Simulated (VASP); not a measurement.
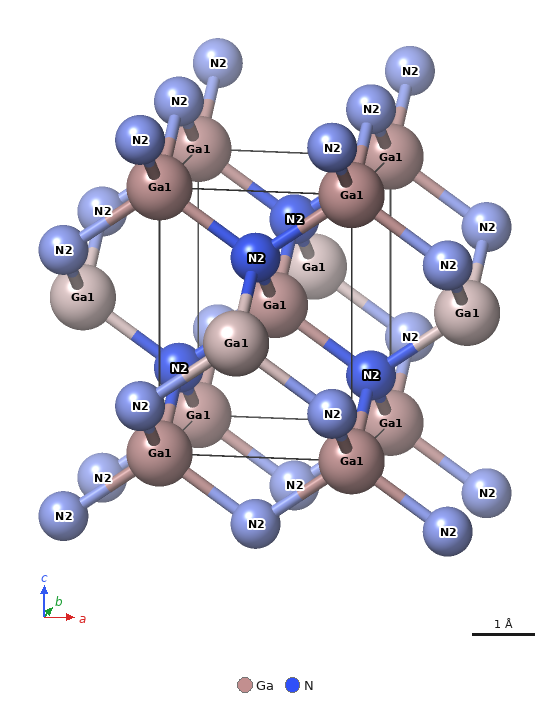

*The structure (ball-and-stick view of the cell 2 times as large as that of the calculation, set on its symmetry axes, seen slightly off an axis; neighbours outside the cell are drawn fainter; atoms are numbered from 1 in the order of the input).*

Near neighbours in the crystal (not all of them lie inside the picture): Ga has 4 N at 1.93 Å; N has 4 Ga at 1.93 Å.

**Band-structure calculation, with input and output: GaN**

System: GaN (I-4m2, 2 atoms in the cell).
Method: DFT, r2SCAN, plane waves, PAW (VASP 6.6.1).

The structure was built on a prototype by a generator. The geometry comes from this level: r2SCAN (a point of a series of strains). It belongs to a series of runs on one base structure; here: uniaxial_z strain -2.0%.

OSZICAR
```
N       E                     dE             d eps       ncg     rms          rms(c)
DAV:   1     0.679632561209E+02    0.67963E+02   -0.96290E+03  3696   0.208E+03
DAV:   2    -0.211507425139E+02   -0.89114E+02   -0.83809E+02  3760   0.331E+02
DAV:   3    -0.267653572732E+02   -0.56146E+01   -0.55924E+01  3808   0.710E+01
DAV:   4    -0.268280323445E+02   -0.62675E-01   -0.62662E-01  4264   0.792E+00
DAV:   5    -0.268289072896E+02   -0.87495E-03   -0.87493E-03  3864   0.825E-01    0.728E+00
DAV:   6    -0.217996661837E+02    0.50292E+01   -0.35179E+00  4944   0.415E+01    0.250E+00
DAV:   7    -0.218748486681E+02   -0.75182E-01   -0.46042E-01  3576   0.713E+00    0.176E+00
DAV:   8    -0.218858028202E+02   -0.10954E-01   -0.34609E-02  4424   0.488E+00    0.236E-01
DAV:   9    -0.218845248405E+02    0.12780E-02   -0.12324E-02  4784   0.281E+00    0.141E-01
DAV:  10    -0.218846307364E+02   -0.10590E-03   -0.86396E-04  3800   0.261E-01    0.143E-01
DAV:  11    -0.218846564159E+02   -0.25679E-04   -0.33546E-05  5144   0.105E-01    0.150E-01
DAV:  12    -0.218850365072E+02   -0.38009E-03   -0.58554E-03  4296   0.139E+00    0.315E-01
DAV:  13    -0.218852741399E+02   -0.23763E-03   -0.12946E-03  4176   0.370E-01    0.399E-01
DAV:  14    -0.218849356848E+02    0.33846E-03   -0.61960E-04  4416   0.512E-01    0.278E-01
DAV:  15    -0.218846808033E+02    0.25488E-03   -0.87490E-04  4584   0.488E-01    0.140E-01
DAV:  16    -0.218846416128E+02    0.39190E-04   -0.28574E-04  4760   0.241E-01    0.766E-02
DAV:  17    -0.218846351167E+02    0.64962E-05   -0.53162E-05  5056   0.124E-01    0.461E-02
DAV:  18    -0.218846339578E+02    0.11589E-05   -0.22121E-05  4984   0.794E-02    0.261E-02
DAV:  19    -0.218846346432E+02   -0.68537E-06   -0.11659E-05  4792   0.541E-02    0.113E-02
DAV:  20    -0.218846354900E+02   -0.84681E-06   -0.48634E-06  5144   0.320E-02    0.271E-03
DAV:  21    -0.218846355532E+02   -0.63213E-07   -0.48909E-07  3608   0.603E-03
   1 F= -.21884636E+02 E0= -.21884636E+02  d E =-.182125-109
       N       E                     dE             ncg
DAV:   1     0.197309386294E+04   -0.38646E+04      216
DAV:   2     0.142440051919E+04   -0.54869E+03      216
DAV:   3     0.138828233285E+04   -0.36118E+02      216
DAV:   4     0.138788468679E+04   -0.39765E+00      272
DAV:   5     0.138788044744E+04   -0.42394E-02      224
DAV:   6     0.138788035034E+04   -0.97094E-04      296
DAV:   7     0.138788034866E+04   -0.16828E-05      232
DAV:   8     0.138788034866E+04   -0.29654E-08      224
```

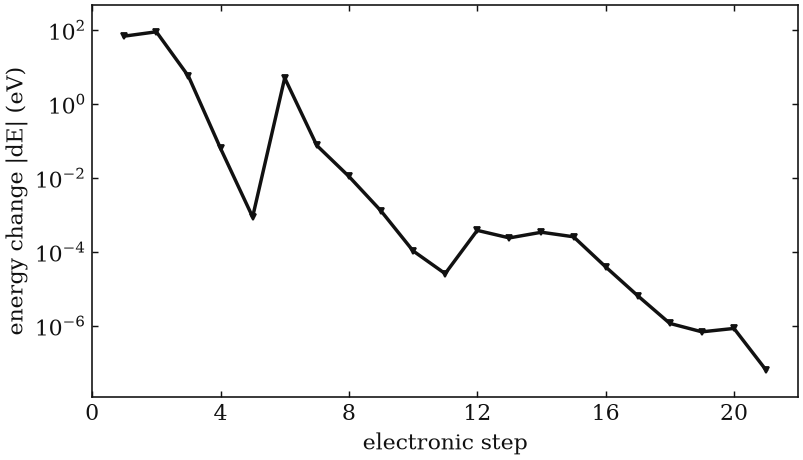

*Convergence of the self-consistent field: energy change |dE| against the electronic step.*

It takes 21 electronic steps. The density is held fixed in the first few steps, and dE rises again when its update begins.

Parts of OUTCAR
```
k-points           NKPTS =    102   k-points in BZ     NKDIM =    102   number of bands    NBANDS=     16

   NELECT =      18.0000    total number of electrons

   dimension x,y,z NGX =    24 NGY =   24 NGZ =   24
   dimension x,y,z NGXF=    48 NGYF=   48 NGZF=   48

  energy-cutoff  :      520.00
  volume of cell :       22.29
      direct lattice vectors                 reciprocal lattice vectors
     0.000000000  2.248952541  2.203973490    -0.222325723  0.222325723  0.226862983
     2.248952541  0.000000000  2.203973490     0.222325723 -0.222325723  0.226862983
     2.248952541  2.248952541  0.000000000     0.222325723  0.222325723 -0.226862983

 k-points in reciprocal lattice and weights: KPOINTS created by Atomic Simulation Env
   0.00000000  0.00000000  0.00000000       0.001
   0.10000000 -0.00000000  0.00000000       0.008
   0.20000000 -0.00000000  0.00000000       0.008
   0.30000000  0.00000000  0.00000000       0.008
   0.40000000 -0.00000000  0.00000000       0.008
   0.50000000  0.00000000  0.00000000       0.004
   0.10000000  0.10000000  0.00000000       0.002
   0.20000000  0.10000000  0.00000000       0.008
   0.30000000  0.10000000  0.00000000       0.008
   0.40000000  0.10000000  0.00000000       0.008
   0.50000000  0.10000000  0.00000000       0.008
  -0.40000000  0.10000000  0.00000000       0.008
  -0.30000000  0.10000000  0.00000000       0.008
  -0.20000000  0.10000000  0.00000000       0.008
  -0.10000000  0.10000000  0.00000000       0.004
   0.20000000  0.20000000  0.00000000       0.002
   0.30000000  0.20000000  0.00000000       0.008
   0.40000000  0.20000000  0.00000000       0.008
   0.50000000  0.20000000  0.00000000       0.008
  -0.40000000  0.20000000  0.00000000       0.008
  -0.30000000  0.20000000  0.00000000       0.008
  -0.20000000  0.20000000  0.00000000       0.004
   0.30000000  0.30000000  0.00000000       0.002
   0.40000000  0.30000000  0.00000000       0.008
   0.50000000  0.30000000  0.00000000       0.008
  -0.40000000  0.30000000  0.00000000       0.008
  -0.30000000  0.30000000  0.00000000       0.004
   0.40000000  0.40000000  0.00000000       0.002
   0.50000000  0.40000000  0.00000000       0.008
  -0.40000000  0.40000000  0.00000000       0.004
   0.50000000  0.50000000  0.00000000       0.001
   0.10000000  0.00000000  0.10000000       0.004
   0.20000000 -0.00000000  0.10000000       0.016
   0.30000000  0.00000000  0.10000000       0.016
   0.40000000 -0.00000000  0.10000000       0.016
   0.50000000 -0.00000000  0.10000000       0.016
  -0.40000000  0.00000000  0.10000000       0.016
  -0.30000000  0.00000000  0.10000000       0.016
  -0.20000000  0.00000000  0.10000000       0.016
  -0.10000000  0.00000000  0.10000000       0.008
   0.30000000  0.20000000  0.10000000       0.008
   0.40000000  0.20000000  0.10000000       0.016
   0.50000000  0.20000000  0.10000000       0.016
  -0.40000000  0.20000000  0.10000000       0.016
  -0.30000000  0.20000000  0.10000000       0.016
  -0.20000000  0.20000000  0.10000000       0.016
  -0.10000000  0.20000000  0.10000000       0.008
   0.40000000  0.30000000  0.10000000       0.008
   0.50000000  0.30000000  0.10000000       0.016
  -0.40000000  0.30000000  0.10000000       0.016
  -0.30000000  0.30000000  0.10000000       0.016
  -0.20000000  0.30000000  0.10000000       0.008
   0.50000000  0.40000000  0.10000000       0.008
  -0.40000000  0.40000000  0.10000000       0.016
  -0.30000000  0.40000000  0.10000000       0.008
  -0.40000000  0.50000000  0.10000000       0.004
   0.20000000  0.00000000  0.20000000       0.004
   0.30000000  0.00000000  0.20000000       0.016
   0.40000000 -0.00000000  0.20000000       0.016
   0.50000000  0.00000000  0.20000000       0.016
  -0.40000000  0.00000000  0.20000000       0.016
  -0.30000000  0.00000000  0.20000000       0.016
  -0.20000000  0.00000000  0.20000000       0.008
   0.30000000  0.10000000  0.20000000       0.008
   0.40000000  0.10000000  0.20000000       0.016
   0.50000000  0.10000000  0.20000000       0.016
  -0.40000000  0.10000000  0.20000000       0.008
   0.50000000  0.30000000  0.20000000       0.008
  -0.40000000  0.30000000  0.20000000       0.016
  -0.30000000  0.30000000  0.20000000       0.016
  -0.20000000  0.30000000  0.20000000       0.016
  -0.10000000  0.30000000  0.20000000       0.008
  -0.40000000  0.40000000  0.20000000       0.008
  -0.30000000  0.40000000  0.20000000       0.016
  -0.20000000  0.40000000  0.20000000       0.008
  -0.30000000  0.50000000  0.20000000       0.004
   0.30000000  0.00000000  0.30000000       0.004
   0.40000000 -0.00000000  0.30000000       0.016
   0.50000000  0.00000000  0.30000000       0.016
  -0.40000000  0.00000000  0.30000000       0.016
  -0.30000000  0.00000000  0.30000000       0.008
   0.40000000  0.10000000  0.30000000       0.008
   0.50000000  0.10000000  0.30000000       0.016
  -0.40000000  0.10000000  0.30000000       0.016
  -0.30000000  0.10000000  0.30000000       0.016
  -0.20000000  0.10000000  0.30000000       0.008
  -0.30000000  0.40000000  0.30000000       0.008
  -0.20000000  0.40000000  0.30000000       0.016
  -0.10000000  0.40000000  0.30000000       0.008
  -0.20000000  0.50000000  0.30000000       0.004
   0.40000000  0.00000000  0.40000000       0.004
   0.50000000  0.00000000  0.40000000       0.016
  -0.40000000  0.00000000  0.40000000       0.008
   0.50000000  0.10000000  0.40000000       0.008
  -0.40000000  0.10000000  0.40000000       0.016
  -0.30000000  0.10000000  0.40000000       0.008
  -0.40000000  0.20000000  0.40000000       0.008
  -0.30000000  0.20000000  0.40000000       0.008
  -0.10000000  0.50000000  0.40000000       0.004
   0.50000000  0.00000000  0.50000000       0.002
  -0.40000000  0.10000000  0.50000000       0.004
  -0.30000000  0.20000000  0.50000000       0.004

 E-fermi :   5.5220

 k-point     1 :       0.0000    0.0000    0.0000
  band No.  band energies     occupation
      1     -11.6540      2.00000
      2      -8.5549      2.00000
      3      -8.5549      2.00000
      4      -8.5332      2.00000
      5      -8.1688      2.00000
      6      -8.1670      2.00000
      7       5.2752      2.00000
      8       5.2752      2.00000
      9       5.3669      2.00000
     10       7.5994      0.00000
     11      16.4450      0.00000
     12      16.5060      0.00000
     13      16.5060      0.00000
     14      24.2333      0.00000
     15      25.0123      0.00000
     16      25.0123      0.00000

 k-point     2 :       0.1000   -0.0000    0.0000
  band No.  band energies     occupation
      1     -11.5375      2.00000
      2      -8.5396      2.00000
      3      -8.5295      2.00000
      4      -8.5044      2.00000
      5      -8.1696      2.00000
      6      -8.1688      2.00000
      7       4.2179      2.00000
      8       5.1573      2.00000
      9       5.2293      2.00000
     10       8.4370      0.00000
     11      15.9736      0.00000
     12      16.6634      0.00000
     13      16.6668      0.00000
     14      23.5817      0.00000
     15      23.7064      0.00000
     16      24.2677      0.00000

 k-point     3 :       0.2000   -0.0000    0.0000
  band No.  band energies     occupation
      1     -11.2372      2.00000
      2      -8.5038      2.00000
      3      -8.4895      2.00000
      4      -8.3501      2.00000
      5      -8.1689      2.00000
      6      -8.1667      2.00000
      7       2.3212      2.00000
      8       4.8665      2.00000
      9       4.9624      2.00000
     10       9.5808      0.00000
     11      15.1780      0.00000
     12      16.8806      0.00000
     13      16.9890      0.00000
     14      22.6477      0.00000
     15      22.8800      0.00000
     16      23.2800      0.00000

 k-point     4 :       0.3000    0.0000    0.0000
  band No.  band energies     occupation
      1     -10.8952      2.00000
      2      -8.4709      2.00000
      3      -8.4552      2.00000
      4      -8.1588      2.00000
      5      -8.1503      2.00000
      6      -7.9719      2.00000
      7       0.3482      2.00000
      8       4.5365      2.00000
      9       4.6609      2.00000
     10      10.3211      0.00000
     11      14.8029      0.00000
     12      16.7425      0.00000
     13      16.9951      0.00000
     14      22.0505      0.00000
     15      23.5732      0.00000
     16      23.6571      0.00000

 k-point     5 :       0.4000   -0.0000    0.0000
  band No.  band energies     occupation
      1     -10.6653      2.00000
      2      -8.4552      2.00000
      3      -8.4386      2.00000
      4      -8.1373      2.00000
      5      -8.1249      2.00000
      6      -7.3876      2.00000
      7      -1.3063      2.00000
      8       4.2885      2.00000
      9       4.4350      2.00000
     10      10.5970      0.00000
     11      14.8282      0.00000
     12      16.4304      0.00000
     13      16.7508      0.00000
     14      21.9543      0.00000
     15      25.1754      0.00000
     16      25.2253      0.00000

 [... the levels of 96 k-points are left out ...]

 k-point   102 :      -0.3000    0.2000    0.5000
  band No.  band energies     occupation
      1     -10.3712      2.00000
      2      -8.3694      2.00000
      3      -8.3254      2.00000
      4      -8.1857      2.00000
      5      -8.1424      2.00000
      6      -6.4037      2.00000
      7      -0.6748      2.00000
      8       1.5120      2.00000
      9       1.5546      2.00000
     10      11.7850      0.00000
     11      14.5082      0.00000
     12      17.2662      0.00000
     13      17.3960      0.00000
     14      21.6535      0.00000
     15      26.5565      0.00000
     16      29.9193      0.00000

  Total        0.6151931      0.6151931      0.9628864      0.0000000      0.0000000      0.0000000
  in kB       44.2104633     44.2104633     69.1972303      0.0000000      0.0000000      0.0000000
  external PRESSURE =      52.5393857 kB  Pullay stress =       0.0000000 kB

 POSITION                                       TOTAL-FORCE (eV/Angst)
 -----------------------------------------------------------------------------------
      0.00000      0.00000      0.00000        -0.000000     -0.000000     -0.000000
      1.12448      1.12448      1.10199         0.000000      0.000000      0.000000
 -----------------------------------------------------------------------------------
    total drift:                                0.000009      0.000009      0.000003

  FREE ENERGIE OF THE ION-ELECTRON SYSTEM (eV)
  ---------------------------------------------------
  free  energy   TOTEN  =       -21.8846355532 eV

  energy  without entropy=      -21.8846355532  energy(sigma->0) =      -21.88463555
```

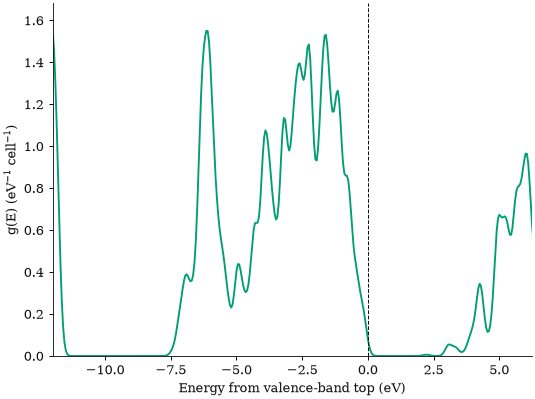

*Density of states (the curve is built from the levels of the k mesh with Gaussians 0.3 eV wide, which also blur the band edges), with energies from the valence-band top.*

There is a gap of 2.23 eV on the k-point mesh. Small ripples come from the finite k-point mesh.

This output came from the following input.

INCAR
```
ENCUT = 520.000000
SIGMA = 0.010000
EDIFF = 1.00e-07
ALGO = Normal
METAGGA = R2SCAN
PREC = Accurate
IBRION = -1
ISIF = 2
ISMEAR = 0
NBANDS = 16
NELM = 120
NSW = 0
LASPH = .TRUE.
LCHARG = .TRUE.
LELF = .TRUE.
LWAVE = .FALSE.
LREAL = .FALSE.
```

KPOINTS
```
KPOINTS created by Atomic Simulation Environment
0
Gamma
10 10 10
0 0 0
```

KPOINTS_OPT
```
special points
6
Reciprocal
0.0000000000 0.0000000000 0.0000000000 1
-0.5000000000 -0.5000000000 0.0000000000 1
-0.3750000000 -0.3750000000 0.2500000000 1
-0.3750000000 0.0000000000 0.3750000000 1
0.0000000000 0.0000000000 0.5000000000 1
-0.5000000000 -0.2500000000 0.2500000000 1
```

POSCAR
```
Ga N
 1.0000000000000000
     0.0000000000000000    2.2489525411000000    2.2039734903000001
     2.2489525411000000    0.0000000000000000    2.2039734903000001
     2.2489525411000000    2.2489525411000000    0.0000000000000000
 Ga  N
   1   1
Cartesian
  0.0000000000000000  0.0000000000000000  0.0000000000000000
  1.1244762705500000  1.1244762705500000  1.1019867451500001
```

Command:
```bash
mpirun -np 1 vasp_std
```

Summary

```csv
quantity,value
outcome,converged
space group (tolerance 0.01 Å),I-4m2 (119)
electrons treated,18
free energy,−21.8846 eV
Fermi energy,5.522 eV
band gap,2.23 eV
pressure,5.25 GPa
largest force (length of the vector),under 0.001 eV/Å
hardware,"1 CPU thread, shared host"
wall time,2 min
peak memory,0.19 GiB
```

The cell is under a pressure of 5.3 GPa at this level, so it is not at its volume of zero pressure.

Hardware: one MPI rank of Intel Xeon Platinum 8488C. The machine was shared with other jobs.
